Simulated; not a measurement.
## Density-of-states calculation, with input and output: Al$_{13}$Cu$_{8}$ (part 2 of 2)

Continued. System: Al$_{13}$Cu$_{8}$ (P1, 21 atoms in the cell). Method: DFT r2SCAN, scalar-relativistic, plane waves, PAW, no spin polarisation; cutoff 500 eV, 4×4×5 k-mesh, Gaussian smearing of 0.1 eV. The structure was built on a prototype by a generator; it need not be a known phase. It belongs to a series of runs on one base structure; here: 3 of 16 Al atoms taken out at random, relaxed.

Geometry of the input (Å; fractional positions):
```
4.0127  -4.0128  5.4833
-3.9044  -4.0569  -5.5910
4.0639  3.9045  -5.5961
Al 0.7507  0.1254  0.8762
Al 0.7632  0.1309  0.3894
Al 0.2481  0.1212  0.8753
Al 0.2520  0.1232  0.3824
Al 0.7385  0.6111  0.8693
Al 0.2464  0.6179  0.8767
Al 0.2617  0.3843  0.1310
Al 0.2515  0.3785  0.6240
Al 0.7416  0.3766  0.1222
Al 0.7480  0.3790  0.6182
Al 0.2403  0.8691  0.6156
Al 0.7500  0.8647  0.1359
Al 0.7552  0.8772  0.6223
Cu 0.0029  0.2509  0.7543
Cu 0.9982  0.2485  0.2489
Cu 0.4967  0.2455  0.7492
Cu 0.4843  0.2230  0.2430
Cu 0.0102  0.7535  0.7693
Cu 0.0267  0.7533  0.2368
Cu 0.5041  0.7527  0.7552
Cu 0.4717  0.7641  0.2457
```

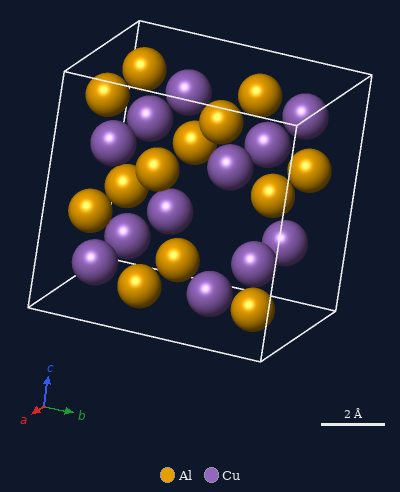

**Figure 1.** The structure as given in the input (spheres-only view of the cell of the calculation, seen slightly off an axis). An atom can appear more than once, as a periodic image.

Log, continued:
```
--- Forces (eV/Å), atoms counted from 1 ---
  atom   1  Al     0.06769120     0.07738123     0.01399118
  atom   2  Al    -0.07553148    -0.13187500     0.13099025
  atom   3  Al     0.00024203    -0.02792732    -0.01185274
  atom   4  Al    -0.12171304    -0.04876064    -0.04174903
  atom   5  Al    -0.14000637    -0.09899688    -0.14662919
  atom   6  Al    -0.05835420    -0.16997387     0.03504632
  atom   7  Al     0.04984387     0.14784647    -0.07502076
  atom   8  Al    -0.08755900    -0.05226599     0.01522363
  atom   9  Al     0.20409507     0.01613172    -0.04452889
  atom  10  Al     0.01296559     0.02197828     0.01134687
  atom  11  Al     0.14383941     0.07114447     0.07386725
  atom  12  Al    -0.05520393    -0.04749056     0.00696557
  atom  13  Al     0.03702916     0.24352448     0.04519616
  atom  14  Cu     0.01730251    -0.03967138    -0.06390825
  atom  15  Cu    -0.02340313     0.00249970     0.03342028
  atom  16  Cu    -0.04098190     0.01467328     0.05900761
  atom  17  Cu    -0.00534962    -0.00624610    -0.02895785
  atom  18  Cu    -0.00344006    -0.01386771     0.00706975
  atom  19  Cu     0.01783047     0.03821485    -0.01712715
  atom  20  Cu     0.01401336    -0.01913622    -0.03076152
  atom  21  Cu     0.04670114     0.02283218     0.02841624
  max |Σ_I F_I| component: 1.50e-5 eV/Å
--- Stress (GPa, compression-positive) ---
       -0.377877       0.435146       0.798574
        0.435146      -0.419671      -0.974879
        0.798574      -0.974879       0.948344
  P = ⅓ Tr σ = 0.0503 GPa (0.503 kbar)
--- Band table (eV; the first three rows and the last of 42) ---
  k-point 0: bands = ["-109.6412", "-109.6361", "-109.3072", "-109.3043", "-109.1285", "-109.1205", "-108.7408", "-108.7404", "-65.4499", "-65.4426", "-65.4304", "-65.4261", "-65.4192", "-65.4151", "-65.1490", "-65.1452", "-65.1299", "-65.1274", "-65.0425", "-65.0338", "-65.0074", "-64.9959", "-64.9866", "-64.9815", "-64.8020", "-64.7951", "-64.6478", "-64.6477", "-64.5627", "-64.5614", "-64.4585", "-64.4559", "-2.1832", "0.4950", "0.5710", "0.8030", "1.4614", "1.5590", "1.5921", "1.6714", "1.8139", "1.8848", "2.4752", "2.5317", "2.7192", "2.8578", "3.0633", "3.5233", "3.5785", "3.5853", "3.7570", "3.7773", "3.9043", "3.9255", "4.0041", "4.0318", "4.0601", "4.1058", "4.1114", "4.1439", "4.1576", "4.2054", "4.2470", "4.2474", "4.2529", "4.2804", "4.3521", "4.3892", "4.4534", "4.4660", "4.4996", "4.5019", "4.5465", "4.5670", "4.5721", "4.6512", "4.6766", "4.7791", "4.8222", "4.8261", "4.8749", "4.9695", "4.9765", "5.1396", "5.2629", "5.3155", "5.7745", "6.1675", "6.5859", "6.8391", "6.9909", "7.2027", "7.6119", "8.9386", "9.2503", "9.3251", "9.5385", "9.6631", "9.7666", "10.1781", "10.4471", "10.5078", "10.5920", "10.6679", "10.7354", "10.9438"]
  k-point 1: bands = ["-109.6412", "-109.6361", "-109.3072", "-109.3043", "-109.1285", "-109.1205", "-108.7408", "-108.7404", "-65.4499", "-65.4426", "-65.4304", "-65.4261", "-65.4192", "-65.4151", "-65.1490", "-65.1452", "-65.1299", "-65.1274", "-65.0425", "-65.0338", "-65.0074", "-64.9959", "-64.9866", "-64.9815", "-64.8020", "-64.7951", "-64.6478", "-64.6477", "-64.5627", "-64.5614", "-64.4585", "-64.4559", "-2.0629", "-0.0147", "0.4768", "0.7914", "1.2041", "1.4683", "1.5363", "1.7173", "2.0389", "2.1872", "2.5711", "2.7412", "3.0029", "3.0630", "3.1192", "3.5370", "3.5582", "3.5951", "3.7797", "3.7913", "3.9032", "3.9485", "3.9774", "4.0468", "4.0589", "4.0986", "4.1129", "4.1441", "4.1774", "4.2012", "4.2310", "4.2465", "4.2742", "4.2860", "4.3557", "4.3945", "4.4343", "4.4768", "4.4848", "4.4919", "4.5370", "4.5538", "4.5913", "4.6685", "4.6914", "4.7553", "4.7871", "4.8642", "4.8974", "4.9566", "4.9773", "5.1519", "5.3258", "5.4346", "6.0053", "6.2015", "6.2796", "6.5722", "6.9430", "7.1941", "7.4630", "8.2243", "8.6029", "9.2171", "9.4132", "9.5621", "9.7205", "9.8649", "10.2127", "10.3929", "10.5393", "10.6638", "10.8472", "11.0732"]
  k-point 2: bands = ["-109.6412", "-109.6361", "-109.3072", "-109.3043", "-109.1285", "-109.1205", "-108.7408", "-108.7404", "-65.4499", "-65.4426", "-65.4304", "-65.4261", "-65.4192", "-65.4151", "-65.1490", "-65.1452", "-65.1299", "-65.1274", "-65.0425", "-65.0338", "-65.0074", "-64.9959", "-64.9866", "-64.9815", "-64.8020", "-64.7951", "-64.6478", "-64.6477", "-64.5627", "-64.5614", "-64.4585", "-64.4559", "-1.7588", "-0.7441", "0.4626", "0.7822", "1.0452", "1.2080", "1.3479", "1.7031", "2.4713", "2.5491", "2.8366", "2.8954", "3.1126", "3.3060", "3.4484", "3.4792", "3.5620", "3.6057", "3.8110", "3.8680", "3.9028", "3.9299", "3.9903", "4.0170", "4.0631", "4.0804", "4.1126", "4.1415", "4.1768", "4.1958", "4.2240", "4.2452", "4.2646", "4.2824", "4.3697", "4.3928", "4.4267", "4.4671", "4.4773", "4.5030", "4.5119", "4.5850", "4.6421", "4.6915", "4.7114", "4.7639", "4.8082", "4.8641", "4.8956", "4.9847", "5.0690", "5.2447", "5.2833", "5.7525", "5.8355", "6.0169", "6.5850", "6.8835", "7.0739", "7.1904", "7.3189", "7.4966", "7.5879", "8.0138", "8.5696", "8.8958", "8.9970", "9.6605", "10.1466", "10.2940", "10.4735", "10.6990", "10.8623", "10.9633"]
  k-point 41: bands = ["-109.6412", "-109.6361", "-109.3072", "-109.3043", "-109.1285", "-109.1205", "-108.7408", "-108.7404", "-65.4499", "-65.4426", "-65.4304", "-65.4261", "-65.4192", "-65.4151", "-65.1490", "-65.1452", "-65.1299", "-65.1274", "-65.0425", "-65.0338", "-65.0074", "-64.9959", "-64.9866", "-64.9815", "-64.8020", "-64.7951", "-64.6478", "-64.6477", "-64.5627", "-64.5614", "-64.4585", "-64.4559", "-1.2500", "-0.9360", "-0.2547", "0.3160", "0.5459", "0.8579", "2.3909", "2.5621", "2.6506", "2.7827", "2.9756", "3.1897", "3.2287", "3.3070", "3.3348", "3.4887", "3.5095", "3.5807", "3.6639", "3.7684", "3.7984", "3.8352", "3.8659", "3.8867", "3.9582", "4.0257", "4.0801", "4.1328", "4.1509", "4.1793", "4.1861", "4.2725", "4.3346", "4.3642", "4.3844", "4.4200", "4.4351", "4.5008", "4.5539", "4.5977", "4.6262", "4.6511", "4.6843", "4.7397", "4.7697", "4.8513", "4.9127", "4.9466", "5.0072", "5.0741", "5.1889", "5.2447", "5.3683", "5.7938", "6.0519", "6.1821", "6.2358", "6.3973", "6.5810", "6.7486", "7.0350", "7.5887", "7.6943", "8.0628", "8.2082", "8.3055", "8.8848", "9.4402", "9.7025", "9.9901", "10.3328", "10.4398", "10.6726", "10.9209"]
--- Löwdin populations: 21 sites ---
  site symbol       q [e]
     0     Al      3.3164
     1     Al      3.3244
     2     Al      3.3089
     3     Al      3.3194
     4     Al      3.3202
     5     Al      3.3163
     6     Al      3.2306
     7     Al      3.2663
     8     Al      3.2379
     9     Al      3.1979
    10     Al      3.2384
    11     Al      3.0995
    12     Al      3.2408
    13     Cu     18.3668
    14     Cu     18.3973
    15     Cu     18.3663
    16     Cu     18.4224
    17     Cu     18.4245
    18     Cu     18.4347
    19     Cu     18.3983
    20     Cu     18.4338
  spilling = 0.007010 (of n_electrons = 191.000000)
```

File populations.tsv:
```
# site	symbol	l	j	q
# orbitals = lowdin
# n_electrons = 191.000000
# spilling = 0.007010
0	Al	0_3S	-	0.974690
0	Al	1_3P	-	2.341725
1	Al	0_3S	-	0.968350
1	Al	1_3P	-	2.356058
2	Al	0_3S	-	0.988237
2	Al	1_3P	-	2.320663
3	Al	0_3S	-	0.983186
3	Al	1_3P	-	2.336204
4	Al	0_3S	-	0.968641
4	Al	1_3P	-	2.351515
5	Al	0_3S	-	0.986756
5	Al	1_3P	-	2.329516
6	Al	0_3S	-	1.056848
6	Al	1_3P	-	2.173703
7	Al	0_3S	-	0.972735
7	Al	1_3P	-	2.293593
8	Al	0_3S	-	1.047073
8	Al	1_3P	-	2.190815
9	Al	0_3S	-	0.980274
9	Al	1_3P	-	2.217642
10	Al	0_3S	-	1.057273
10	Al	1_3P	-	2.181109
11	Al	0_3S	-	1.038634
11	Al	1_3P	-	2.060895
12	Al	0_3S	-	1.046795
12	Al	1_3P	-	2.193958
13	Cu	0_3S	-	1.980101
13	Cu	0_4S	-	0.696421
13	Cu	1_3P	-	5.995127
13	Cu	2_3D	-	9.695151
14	Cu	0_3S	-	1.982700
14	Cu	0_4S	-	0.708226
14	Cu	1_3P	-	5.994995
14	Cu	2_3D	-	9.711364
15	Cu	0_3S	-	1.980050
15	Cu	0_4S	-	0.696233
15	Cu	1_3P	-	5.995147
15	Cu	2_3D	-	9.694889
16	Cu	0_3S	-	1.983167
16	Cu	0_4S	-	0.714360
16	Cu	1_3P	-	5.994688
16	Cu	2_3D	-	9.730211
17	Cu	0_3S	-	1.983027
17	Cu	0_4S	-	0.715628
17	Cu	1_3P	-	5.994651
17	Cu	2_3D	-	9.731229
18	Cu	0_3S	-	1.987213
18	Cu	0_4S	-	0.705920
18	Cu	1_3P	-	5.995258
18	Cu	2_3D	-	9.746295
19	Cu	0_3S	-	1.982502
19	Cu	0_4S	-	0.709734
19	Cu	1_3P	-	5.994969
19	Cu	2_3D	-	9.711058
20	Cu	0_3S	-	1.987243
20	Cu	0_4S	-	0.704730
20	Cu	1_3P	-	5.995264
20	Cu	2_3D	-	9.746591
```

Summary:

- outcome: converged
- space group (tolerance 0.01 Å): P1 (1)
- electrons treated: 191
- free energy: −60074.2749 eV
- Fermi energy: 8.096 eV
- gap on the k-point mesh: none (metallic)
- pressure: 0.05 GPa
- largest force (length of the vector): 0.250 eV/Å
- hardware: 4 threads of AMD EPYC (Zen 3), 32 GiB of memory available, shared host
- wall time: 2.4 min (CPU time 9.5 min)
- peak memory: 2.9 GiB
